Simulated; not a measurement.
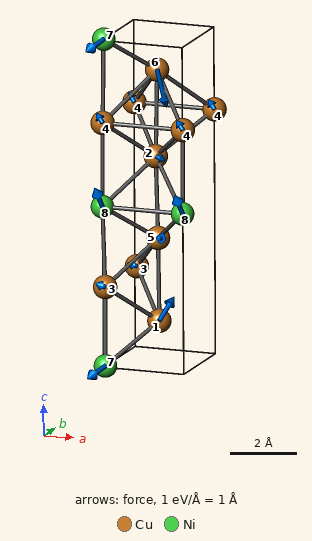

Starting geometry of solid Cu$_{3}$Ni (a generated structure, set up in P1) (coarse preliminary run) with the computed forces as blue arrows. Style: ball-and-stick. Shown: the cell of the calculation, slightly off an axis.

The calculation used an electronic-structure code, DFT PBE, scalar-relativistic, plane waves, PAW. Settings: plane-wave cutoff 420 eV; k-point mesh 8 × 6 × 2; occupations gaussian; smearing width 0.2 eV; no spin polarisation; cell and atoms relaxed; force threshold 0.025 eV/Å; at most 60 steps.

Question: What follows when this structure is relaxed?

Answer: It isn't relaxed: the largest force vector, on Cu6, is 1.30 eV/Å. The final displacements follow the starting forces only in part (cosine between the two patterns 0.83). The energy falls by 32.7 meV per atom in 3 accepted moves (4 points after the start). Largest force component: 1.2 eV/Å at the start, 0.0019 eV/Å at the end. Pressure: 4.06 GPa at the start and −0.03 GPa at the end. At 1 point the geometry stayed and the basis and grid were re-selected for the new cell (energy shift of 0.1 meV per atom at most each time). The atom that moves furthest relative to the cell is Cu6 (0.14 Å along [1 1 −2]). By element the largest moves are Cu 0.14 Å, Ni 0.11 Å. The volume changes by +1.5 %, with a 2.549 → 2.553 Å (+0.1 %), b 3.543 → 3.569 Å (+0.7 %), c 10.139 → 10.197 Å (+0.6 %), α 91.1° → 90.0°, β 91.8° → 90.0°, γ 91.3° → 90.0°. Some distances before and after: Cu1–Ni7 2.356 → 2.528 Å, Cu1–Cu6 2.356 → 2.512 Å, Cu6–Ni7 2.400 → 2.528 Å, Cu2–Ni8 2.645 → 2.529 Å. The space group (tolerance 0.01 Å) goes from P1 (No. 1) to Pmmm (No. 47). Cost: 91 s on 1 thread of AMD EPYC 9R45 96-Core Processor (Zen 5), with other jobs on the host, peak memory 0.62 GiB.
